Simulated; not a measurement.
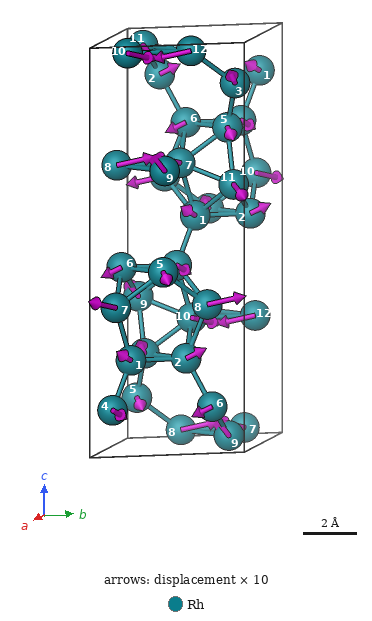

This is a relaxation of solid Rh (built on the alpha-boron_166 type) (coarse preliminary run). The starting structure is drawn; purple arrows show the displacements (the part carried along by the change of the cell is left out), 10 times their true length.

Style: ball-and-stick. Shown: the conventional cell (3 times the calculation's cell), slightly off an axis. Lengths and directions refer to the drawn axes.

Case: alpha-boron type (R-3m, No. 166).

These are results of an electronic-structure code, DFT PBEsol, scalar-relativistic, plane waves, PAW, not measurements. (plane-wave cutoff 420 eV; k-point mesh 3 × 3 × 3; occupations gaussian; smearing width 0.1 eV; no spin polarisation; cell and atoms relaxed; force threshold 0.04 eV/Å; at most 70 steps)

**What happened in the run?**

The largest moves relative to the cell, 0.16 Å, are those of Rh7, Rh8, Rh9, Rh10, Rh11 and Rh12. Rh12 goes roughly along [−1 −2 0]. The drawn cell changes as follows: a = b 6.200 → 6.690 Å (+7.9 %), c 15.861 → 17.353 Å (+9.4 %); the volume changes by +27.4 %. Among the contacts that change: Rh7–Rh11 2.251 → 2.606 Å, Rh1–Rh2 2.211 → 2.531 Å, Rh1–Rh11 2.278 → 2.534 Å, Rh1–Rh7 2.270 → 2.502 Å. Among the angles between lasting bonds that change: Rh11–Rh1–Rh12 107.0° → 112.8°, Rh2–Rh1–Rh4 115.0° → 110.7°, Rh4–Rh1–Rh7 129.2° → 132.9°. The space group stays R-3m (No. 166). The energy falls by 15.550 eV per cell of the calculation in 5 accepted moves (7 points after the start). The largest force component goes from 9.5 to 0.011 eV/Å. Pressure: 98.04 GPa at the start and 0.05 GPa at the end. The SCF was repeated twice at an unchanged geometry on a basis and grid sized afresh for the cell, which shifted the energy by 88.2 meV per cell of the calculation at most. The run took of the order of 60 core-seconds on a shared host.
